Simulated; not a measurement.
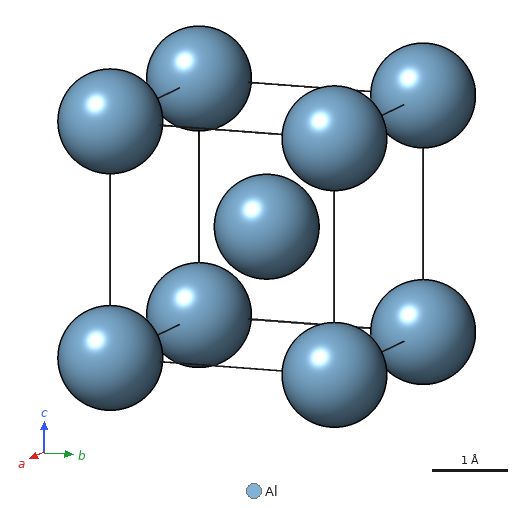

Drawn in the spheres-only manner and seen slightly off an axis. One conventional unit cell is framed, with atoms on its boundary repeated.

Al, body-centred cubic (W type), space group Im-3m (No. 229), a = 3.235 Å, b = 3.235 Å, c = 3.235 Å, α = 90.00°, β = 90.00°, γ = 90.00°. Origin of the cell: a structure type filled with this element by a generator (whether the element takes this form wasn't checked). Earlier steps of the study may have refined or changed the cell and positions. A calculation with the program used it as input.

This one geometry was computed with an electronic-structure code (DFT, plane waves, PAW) at three levels of theory: r2SCAN, PBE and LDA.

**Which level gives the highest pressure at this volume, and what does that say about its equilibrium volume?**

Highest: PBE (0.0 GPa), which points to the largest equilibrium volume. Lowest, with the smallest volume: r2SCAN (-3.2 GPa) and LDA (-3.0 GPa). Levels within 0.5 GPa of each other can't be told apart.

**How does the band gap change with the level of theory?**

All levels give a metal.

**Collect the results in a table.**

| level | cutoff (eV) | k-mesh of the run's cell | gap (eV) | pressure (GPa) |
| --- | --- | --- | --- | --- |
| r2SCAN | 500 | 24×24×24 | metal | -3.2 |
| PBE | 420 | 24×24×24 | metal | 0.0 |
| LDA | 420 | 24×24×24 | metal | -3.0 |

Gaps are taken on the k-mesh, the band path or extra points of each run.

Wall-clock times: LDA single point, 33 s; r2SCAN single point, 49 s; PBE elastic-constant run, 2.8 min. They ran on one thread of Intel Xeon at 2.5 GHz (Skylake/Cascade Lake). Launch command: `dft run input.yaml --threads 1 --pin off --max-ram 2560MiB --backend cpu --events-out ev --progress --plain --runs-dir out`. This isn't a like-for-like benchmark. The hosts were shared with other jobs. The program was a development build.
